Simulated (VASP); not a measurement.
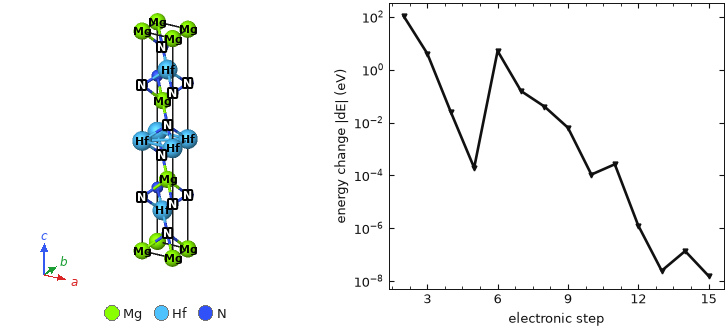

Beside the plot: the structure in its conventional cell.

The plot shows the electronic steps of a calculation: energy change |dE|.

Program: VASP.

INCAR
```
ENCUT = 520.000000
SIGMA = 0.010000
EDIFF = 1.00e-07
GGA = PS
PREC = Accurate
IBRION = -1
ISIF = 2
ISMEAR = 0
NBANDS = 19
NELM = 120
NSW = 0
LASPH = .TRUE.
LCHARG = .FALSE.
LWAVE = .FALSE.
LREAL = .FALSE.
```

KPOINTS
```
KPOINTS created by Atomic Simulation Environment
0
Gamma
10 10 10
0 0 0
```

POSCAR
```
Mg Hf N
 1.0000000000000000
     1.5907251687501034    0.9184056043845850    5.1171651869591406
    -1.5907251687501034    0.9184056043845850    5.1171651869591406
     0.0000000000000000   -1.8368112087691704    5.1171651869591406
 Mg  Hf  N
   1   1   2
Cartesian
  1.5907251687501034  0.9184056043845850  5.1171651869591406
 -0.0000000000000000 -0.0000000000000002  7.6757477804387095
 -0.0000000000000000 -0.0000000000000001  3.7706433870233043
  0.0000000000000001 -0.0000000000000000 11.5808521738541153
```

> Was self-consistency reached?

Converged, in 15 steps. The energy change falls unevenly and jumps up by a factor of two or more 3 times on the way down, most sharply at step 6 (by about 4 orders of magnitude). The jump at step 6 comes where the charge density, held fixed for the first 5 steps, starts to be updated.

The PBEsol single point behind this (4 atoms in its input) needed 4.2 min (wall time) on one MPI rank of Intel Xeon Platinum 8488C. The command was `mpirun -np 1 vasp_std`. The host was shared with other jobs.
